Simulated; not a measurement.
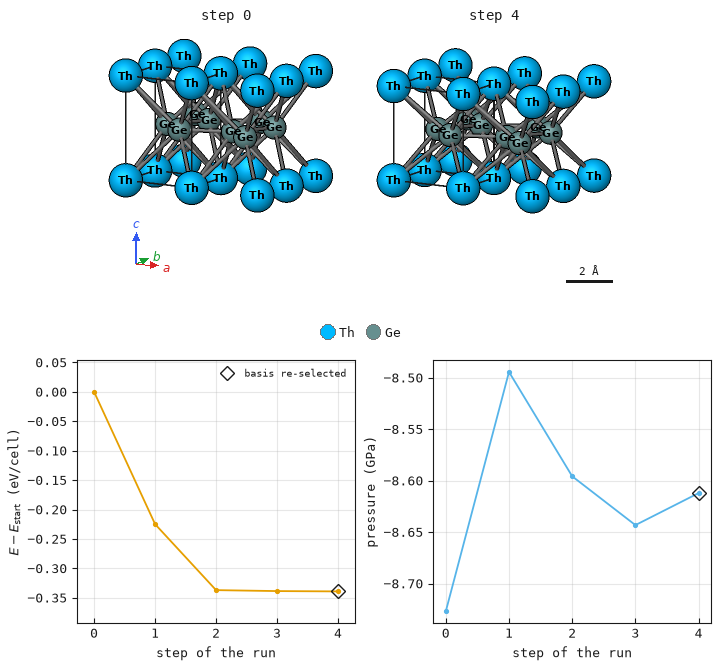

First and last geometry of a relaxation of solid ThGe2 (built on the AlB2 type) (coarse preliminary run), with the history of the run. The picture is a ball-and-stick view of the cell of the calculation, repeated 2 × 2 × 1 with one cell outlined, seen from a free direction.

The calculation used DFT LDA, scalar-relativistic, plane waves, PAW.

Input
```yaml
crystal:
  lattice:
    - [4.2748859897, 0.0, 0.0]
    - [-2.1374429948, 3.7021598653, 0.0]
    - [0.0, 0.0, 4.6286843742]
  atoms:
    - { symbol: Th, position: [0.0, 0.0, 0.0] }
    - { symbol: Ge, position: [0.3333333333, 0.6666666667, 0.5] }
    - { symbol: Ge, position: [0.6666666667, 0.3333333333, 0.5] }
basis:
  ecutwfc: 420
  ecutrho_ratio: 4
kpoints:
  mp_grid: { grid: [6, 6, 4] }
hamiltonian:
  xc: lda
scf:
  occupations: { method: gaussian, width: 0.05 }
output:
  forces: true
  stress: true
  eigenvalues: true
relax:
  f_tol: 0.04
  max_steps: 40
  cell: { stress_tol: 0.4, fix: [volume] }
```

> Did the run converge, and what did it change?

It converged. Over 3 accepted moves (4 points after the start) the energy falls by 0.339 eV per cell of the calculation. All forces vanish by symmetry, so only the cell relaxes. Pressure: −8.73 GPa at the start and −8.61 GPa at the end. At 1 point the geometry stayed and the basis and grid were re-selected for the new cell (energy shift of 0.6 meV per cell of the calculation at most each time). The atoms keep their places relative to the cell (all moves are under 0.005 Å). The drawn cell changes at constant volume: a = b 4.275 → 4.507 Å (+5.4 %), c 4.629 → 4.165 Å (−10.0 %). Near-neighbour distances that change, for instance: Ge2–Ge3 2.468 → 2.602 Å, Th1–Ge2 3.383 → 3.333 Å. The space group stays P6/mmm (No. 191). The run took about 22 core-seconds on a shared host.

```
step  E − E(0), meV/atom  pressure, GPa                      note
   0                0.00          -8.73                          
   1              -74.95          -8.49                          
   2             -112.33          -8.60                          
   3             -112.86          -8.64                          
   4             -113.05          -8.61  same geometry, new basis
```
